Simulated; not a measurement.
# Single-point calculation of CrN (part 1 of 3)

The run: single-point calculation of CrN (4 atoms in the cell). Method and program: DFT LDA+U, scalar-relativistic, plane waves, PAW, Ueff = 2 eV on Cr atom 1 d; Ueff = 2 eV on Cr atom 3 d, spin-polarised.

The structure was built on a prototype by a generator; it need not be a known phase. It belongs to a series of runs on one base structure; here: ferromagnetic start, free, natural orbitals of the symmetric run filled by rank. Figures and captions count atoms from 1; the log counts them from 0 in places.

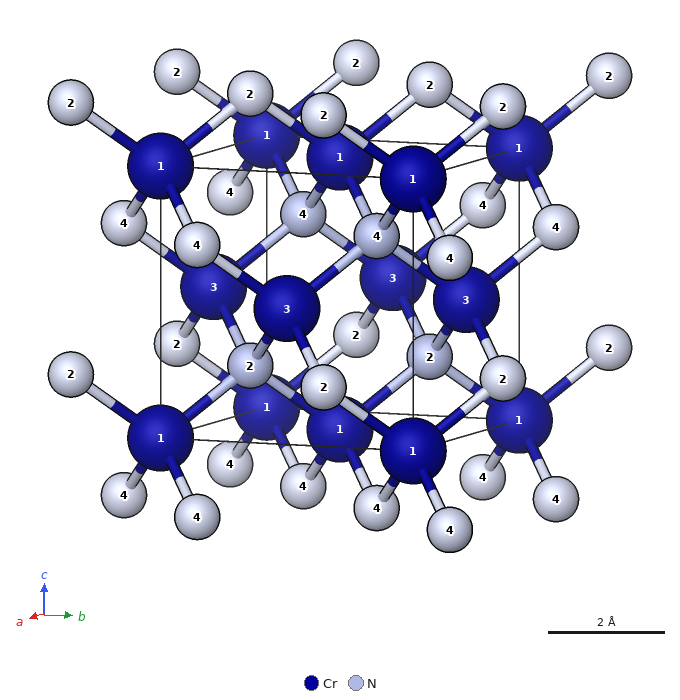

Figure 1. The structure (ball-and-stick view of the cell 2 times as large as that of the calculation, set on its symmetry axes, seen slightly off an axis; neighbours outside the cell are drawn fainter; atoms are numbered from 1 in the order of the input). An atom can appear more than once, as a periodic image.

Input file
```yaml
crystal:
  lattice:
    - [0.0, 2.37642005, 2.37642005]
    - [4.7528401, 2.37642005, 2.37642005]
    - [4.7528401, 4.7528401, 0.0]
  atoms:
    - { symbol: Cr, position: [0.0, 0.0, 0.0], spin: 3.0 }
    - { symbol: "N", position: [0.25, 0.25, 0.0] }
    - { symbol: Cr, position: [0.0, 0.0, 0.5], spin: 3.0 }
    - { symbol: "N", position: [0.25, 0.25, 0.5] }
basis:
  ecutwfc: 420
  ecutrho_ratio: 4
kpoints:
  mp_grid: { grid: [7, 7, 7] }
hamiltonian:
  xc: lda
  hubbard:
    sites:
      - { site: 0, l: d, u_eff: 2.0, starting_ns: [{ spin: up, occupation_matrix: s0up }, { spin: down, occupation_matrix: s0down }] }
      - { site: 2, l: d, u_eff: 2.0, starting_ns: [{ spin: up, occupation_matrix: s2up }, { spin: down, occupation_matrix: s2down }] }
    occupation_matrices:
      s0up:
        matrix:
          - [0.97, 0.0, 0.0, 0.0, 0.0]
          - [0.0, 0.02, 0.0, 0.0, 0.0]
          - [0.0, 0.0, 0.97, 0.0, 0.0]
          - [0.0, 0.0, 0.0, 0.97, 0.0]
          - [0.0, 0.0, 0.0, 0.0, 0.02]
      s0down:
        matrix:
          - [0.02, 0.0, 0.0, 0.0, 0.0]
          - [0.0, 0.02, 0.0, 0.0, 0.0]
          - [0.0, 0.0, 0.02, 0.0, 0.0]
          - [0.0, 0.0, 0.0, 0.02, 0.0]
          - [0.0, 0.0, 0.0, 0.0, 0.02]
      s2up:
        matrix:
          - [0.97, 0.0, 0.0, 0.0, 0.0]
          - [0.0, 0.02, 0.0, 0.0, 0.0]
          - [0.0, 0.0, 0.97, 0.0, 0.0]
          - [0.0, 0.0, 0.0, 0.97, 0.0]
          - [0.0, 0.0, 0.0, 0.0, 0.02]
      s2down:
        matrix:
          - [0.02, 0.0, 0.0, 0.0, 0.0]
          - [0.0, 0.02, 0.0, 0.0, 0.0]
          - [0.0, 0.0, 0.02, 0.0, 0.0]
          - [0.0, 0.0, 0.0, 0.02, 0.0]
          - [0.0, 0.0, 0.0, 0.0, 0.02]
    ns_hold: { iters: 10 }
scf:
  occupations: { method: gaussian, width: 0.05 }
  lower_state_search: "off"
  max_iter: 150
output:
  forces: true
  stress: true
  eigenvalues: true
  populations: true
  hubbard: { sites: [{ site: 0, l: d }, { site: 2, l: d }] }
  write_density: true
  write_potential: true
  elf: true
  volumetric_format: npy
magnetization:
  spin_polarized: true
```

Hardware: 2 threads of Intel Xeon (Sapphire Rapids), 16 GiB of memory available, shared host.

Launch command:
```bash
dft run input.yaml --threads 2 --pin off --max-ram 3072MiB --backend cpu --events-out ev --progress --plain --runs-dir out
```

Log
```
basis.fft_grid_basis auto: the FFT boxes are laid along the combinations [[1, 0, 0], [-1, 1, 0], [0, -1, 1]] of the cell's own vectors, 3.361, 4.753 and 3.361 Å long. The dense box has 24×32×24 points. Along the cell's own vectors, as sized, it would have 24×40×45, 2.34 times as many. basis.fft_grid_basis: typed keeps the cell's own vectors: state it where this run's energies or levels are differenced outside the engine with another run's, or held beside a run that keeps those vectors. Those combinations have planes normal to reciprocal vector 3, as the cell's own vectors have. Each planar average written beside output.write_density, output.write_potential has a row for each plane of the box: 24. The volumetric files lie along those combinations, not along the cell's own vectors: a cube or XSF file states them, and fields.json those of NumPy files.
Cr: projections on atomic orbitals take those of the free atom [Ne] 3s2 3p6 3d5 4s1, of charge +0.00 (hamiltonian.pseudopotentials.projection_atoms); the dataset's partial waves leave at most 7.0e-7 of an orbital's norm unspanned inside its sphere
N: projections on atomic orbitals take those of the free atom [He] 2s2 2p3, of charge +0.00 (hamiltonian.pseudopotentials.projection_atoms); the dataset's partial waves leave at most 9.3e-9 of an orbital's norm unspanned inside its sphere
Engine: dft, x86_64-unknown-linux-gnu
Pseudopotentials: kind: paw
Pseudopotential: Cr, paw, valence charge 14, recommended cutoff 420 eV (normal), Cr.paw
Pseudopotential: N, paw, valence charge 5, recommended cutoff 420 eV (normal), N.paw
Functional definition: SPW92
  exchange = slater_x
  correlation = pw_c
Crystal: 4 atoms, lattice volume = 53.682 Å³
Basis set: ecut = 420 eV, 1055 PW (Γ), FFT grids on a1, −a1+a2, −a2+a3
Bands: 27, of which v1, the nominal top of the filled ones, is band 19 counted from 1 (18 counted from 0)
Symmetry: 16 space group operations
Space group: F-43m (ITA 216), of the structure as read, at distance tolerance 3.8e-5 Å
Magnetic group: BNS 216.74 (UNI 1576), of the structure as read, at distance tolerance 3.8e-5 Å
k-points: 40 of 343 (time reversal used)
Non-local potential: Cr, projectors of the file, l = 0: 3, l = 1: 2, l = 2: 3, l = 3: 1
Non-local potential: N, projectors of the file, l = 0: 2, l = 1: 2, l = 2: 1
PAW form: soft (Blöchl's): semilocal exchange-correlation on the pseudo side does not see the compensation charge
PAW frozen core: Cr, regenerated for the run's functional, and the local potential with it (the file was generated under x = pbe(κ = 0.804, μ = 0.2195149727645171), c = pbe(β = 0.06672455060314922))
PAW frozen core: N, regenerated for the run's functional, and the local potential with it (the file was generated under x = pbe(κ = 0.804, μ = 0.2195149727645171), c = pbe(β = 0.06672455060314922))
PAW one-centre angular grid: Cr, 590 points (default); XC on 64 Gauss nodes
PAW one-centre angular grid: N, 110 points (default); XC on 64 Gauss nodes
Initial density: superposition of atomic densities (chi_scale 0.1, normalization cell, long waves kept (reshape's long-wave potential 0.00 eV rms))
Starting moments: Σ|m| = 6 μB on 2 of 4 sites
Initial wavefunctions: pseudopotential atomic-orbital guess
Functional: x = slater, c = lda
```

Time and hardware: the run behind this (4 atoms in its input) needed 8.5 s on 2 threads of Intel Xeon Platinum 8488C (Sapphire Rapids). The machine was shared, and the program was a development build.
